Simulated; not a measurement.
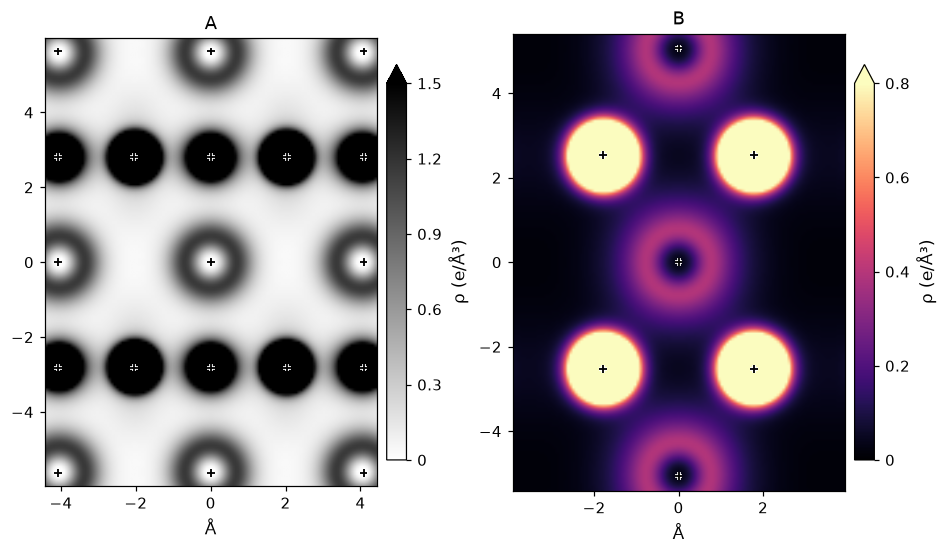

The valence pseudo-density of 2 systems, each on a plane through atoms (crosses mark nuclei in the plane).

Computed with DFT, r2SCAN, plane waves, PAW.

System 1: CsVO3, the (011̄) plane of the conventional cell. Space group P4/mmm; started from the cubic perovskite prototype, which need not be the ambient phase; changed on purpose from its base cell (epitaxial xy strain +3.0%); computed pressure about −5 GPa in this cell; computed without spin polarisation.

```cif
data_structure
_symmetry_space_group_name_H-M 'P 1'
_symmetry_Int_Tables_number 1
_cell_length_a 4.0843
_cell_length_b 4.0843
_cell_length_c 3.8784
_cell_angle_alpha 90.000
_cell_angle_beta 90.000
_cell_angle_gamma 90.000
_cell_volume 64.70
loop_
_atom_site_label
_atom_site_type_symbol
_atom_site_fract_x
_atom_site_fract_y
_atom_site_fract_z
_atom_site_occupancy
Cs1 Cs 0.00000 0.00000 0.00000 1
V1 V 0.50000 0.50000 0.50000 1
O1 O 0.50000 0.50000 0.00000 1
O2 O 0.50000 0.00000 0.50000 1
O3 O 0.00000 0.50000 0.50000 1
```

System 2: Ca2Si, the (110) plane of the conventional cell. Space group Fm-3m; started from the antifluorite prototype, which need not be the ambient phase.

### Which map belongs to which system?

Panel A is system 1, CsVO3: the plane holds Cs, V and O. Cs–O (2.82 Å): ρ is about 0.21 e/Å³ halfway, with its minimum of 0.18 e/Å³ about 1.5 Å from Cs. Panel B is system 2, Ca2Si: the plane holds Si and Ca. Ca–Si (3.10 Å): ρ at the midpoint is about 0.16 e/Å³, with its minimum of 0.14 e/Å³ about 1.4 Å from Ca.

Run times: of two timed runs behind this (r2SCAN single point; inputs of 3 to 5 atoms), the shorter needed 1.2 s of wall time and the longer 9 s, on 2 to 4 threads of Arm Neoverse V1. Launch command of the longer: `dft run input.yaml --threads 2 --pin off --max-ram 2211MiB --backend cpu --events-out ev --progress --plain --runs-dir out`. The hosts were shared, so the times are rough. The program was a development build.
